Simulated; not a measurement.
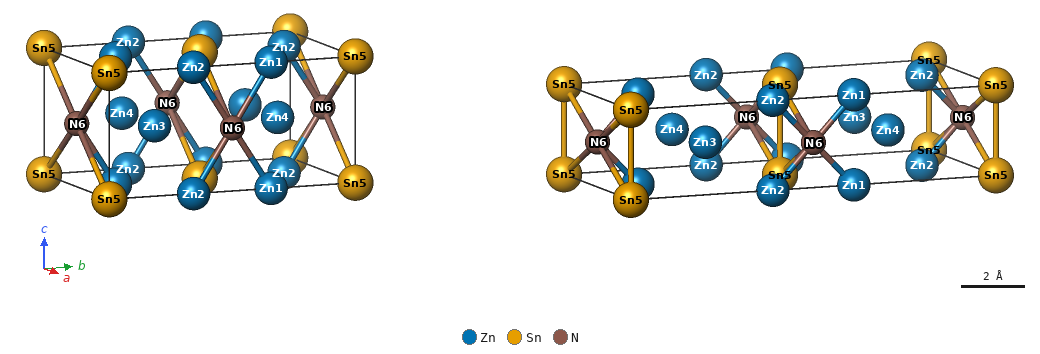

Two geometries of a crystal of Zn4SnN (a generated structure, set up in Cmmm) (coarse preliminary run), drawn at one scale. One is the start of a relaxation, the other its converged end. A ball-and-stick model of the conventional cell (2 times the calculation's cell), seen slightly off an axis. Lengths and directions refer to the drawn axes.

Computed with an electronic-structure code, DFT PBE, scalar-relativistic, plane waves, PAW. Set-up: plane-wave cutoff 420 eV; k-point mesh 4 × 4 × 4; occupations gaussian; smearing width 0.1 eV; no spin polarisation; cell and atoms relaxed; force threshold 0.04 eV/Å; at most 70 steps.

Which of the two is the end point?

Answer. The right one is the relaxed one. The largest moves relative to the cell, 0.59 Å, are those of Zn1 and Zn2. Zn2 goes along +b. N and Sn stay in place. Cell: a 5.419 → 5.548 Å (+2.4 %), b 8.559 → 12.695 Å (+48.3 %), c 4.105 → 2.928 Å (−28.7 %). Volume +8.3 %. Among the contacts that change: Sn5–Sn5 4.105 → 2.928 Å, Zn1–N6 2.456 → 2.031 Å, Sn5–N6 3.399 → 3.137 Å. The space group stays Cmmm (No. 65). After 21 accepted moves (27 points after the start) the energy has fallen by 195 meV per atom. The largest force component goes from 0.58 to 0.027 eV/Å. Pressure: 0.38 GPa at the start and 0.08 GPa at the end. The line search rejected the trial steps at points 6, 10, 19 of the run, counted from 0. The SCF was repeated 3 times at an unchanged geometry on a basis and grid sized afresh for the cell, which shifted the energy by 14.2 meV per atom at most. The run took 3.3 min on 1 thread of Intel(R) Xeon(R) Processor @ 2.70GHz, with other jobs on the host, peak memory 0.45 GiB.

Limits of the set-up: the k-point mesh may be coarse for a cell with partly filled bands; without a dispersion correction the spacing of layers or molecules that only dispersion holds together is unreliable.
